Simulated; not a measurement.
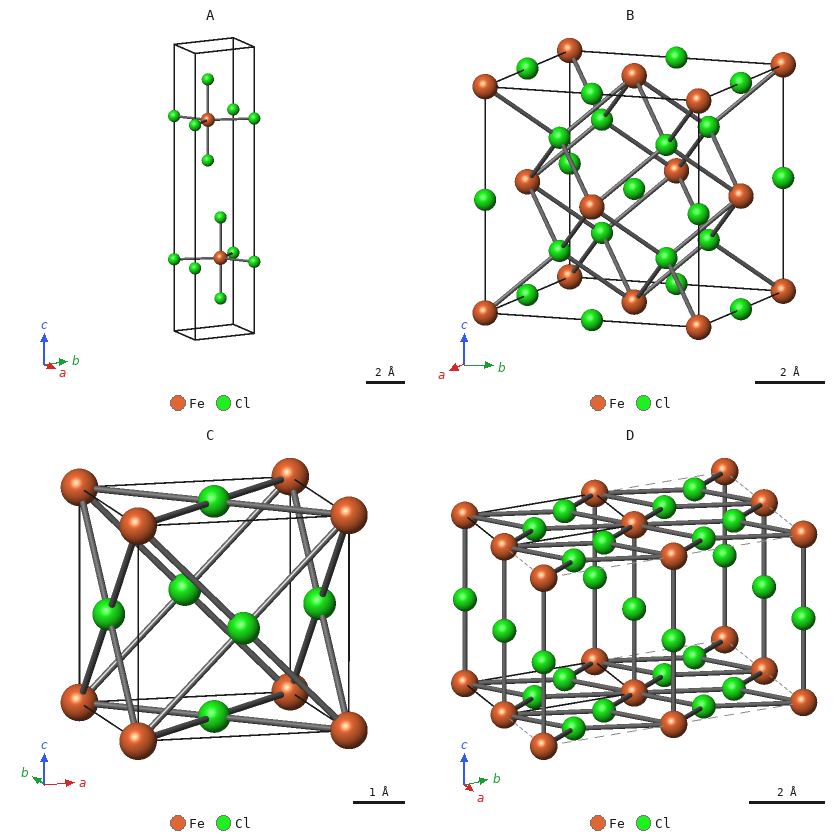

Four structures of FeCl$_{3}$, each relaxed to rest (conventional cells in solid outline, small ones repeated, each panel with its own scale). Method: DFT PBE, scalar-relativistic, plane waves, PAW, with collinear spins.

Question: Name the structure in each panel.

Answer: A: 8 atoms a cell on a primitive hexagonal lattice, P6_3/mmc; B: D0₃ (BiF₃ or Fe₃Al type), Fm-3m; C: Cu₃Au (L1₂) type, Pm-3m; D: 4 atoms a cell on a primitive hexagonal lattice, P6/mmm.

Question: Which of these is lowest in energy, and how far above it do the others lie?

Answer: A, then D (+249 meV/atom), B (+839 meV/atom) and C (+1006 meV/atom), energies at zero smearing.

Question: Collect the results in a table.

Answer:
| panel | structure | E − E(lowest) (meV/atom) | volume (Å³/atom) | gap (eV) |
| --- | --- | --- | --- | --- |
| A | P6_3/mmc | 0 | 31.7 | metal |
| D | P6/mmm | 249 | 22.8 | metal |
| B | Fm-3m | 839 | 18.9 | metal |
| C | Pm-3m | 1006 | 20.2 | metal |

Some of these may be structure types tried for this composition rather than known phases, and the most stable form need not be among them. Gaps are taken on the k-mesh, the band path or extra points of each run.

Timing: 4 timed runs behind this (PBE cell relaxation; inputs of 4 to 8 atoms) took 30 s to 9.2 min of wall time each, on one thread of Intel Xeon 6975P-C (Granite Rapids) or Intel Xeon Platinum 8259CL (Skylake/Cascade Lake). The hosts were shared, so the times are rough. The program was a development build.
